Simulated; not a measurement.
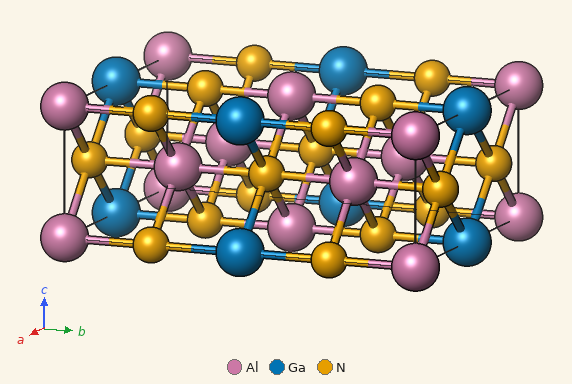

Drawn in the ball-and-stick manner and seen slightly off an axis. Thin lines show the conventional unit cell, with boundary atoms drawn in all their periodic places. Cell: a = 5.83 Å, b = 8.25 Å, c = 2.92 Å, α = 90.00°, β = 90.00°, γ = 90.00°.

The structure was taken from a structure type filled with these elements by a generator (whether the compound takes this form wasn't checked). Earlier steps of the study may have refined or changed the cell and positions. An electronic-structure calculation with the program was run on it.

Question: Describe the arrangement of the atoms.

Answer: Formula: Al$_{3}$GaN$_{4}$. Space group Cmmm (No. 65), lattice base-centred orthorhombic. Atoms per cell: 16 (6 Al, 2 Ga, 8 N). Al sits among six N in an octahedral arrangement at about 2.0 Å. Ga is linked to six N in an octahedral arrangement at about 2.1 Å. N takes two kinds of site: 4i with five Al and one Ga in an octahedral arrangement (about 2.1 Å to Al, 2.1 Å to Ga); 4h with four Al and two Ga in an octahedral arrangement (about 2.0 Å to Al, 2.1 Å to Ga). The bonds build a three-dimensional framework.

Electronic-structure method: DFT PBE, scalar-relativistic, plane waves, PAW. Parameters: a cutoff energy of 420 eV, k-points about 0.27 Å⁻¹ apart, Gaussian smearing of 0.02 eV, no spin polarisation.

Question: Metal or not?

Answer: A semiconductor at this level, with a gap of 2.54 eV, indirect.

Question: Predict the Bader charges.

Answer: Al +2.48 e; Ga +1.67 e; N -2.34 to -2.21 e.

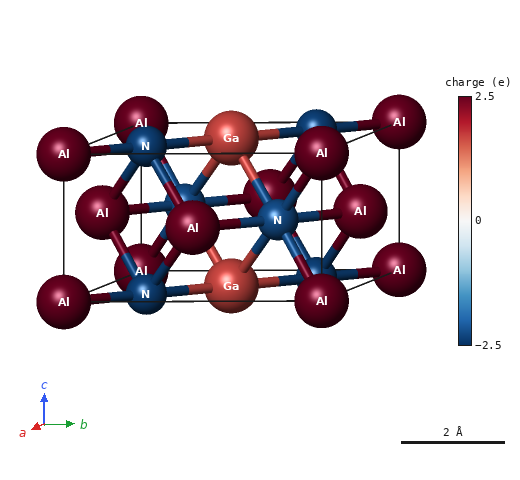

The atoms coloured by those charges. The run's cell of 8 atoms is drawn, so axes and origin can differ from the first picture.

Question: Is this an equilibrium geometry for the method given?

Answer: Yes. All forces vanish to within 0.01 eV/Å. The pressure is 0.0 GPa, close to zero.

Timing: the PBE single point behind this (8 atoms in its input) took 2.2 min (wall time) on one thread of Intel Xeon at 2.7 GHz, with a peak memory of 0.56 GiB. Launch command: `dft run input.yaml --threads 1 --pin off --max-ram 2560MiB --backend cpu --events-out ev --progress --plain --runs-dir out`. The host was shared with other jobs. The program was a development build.
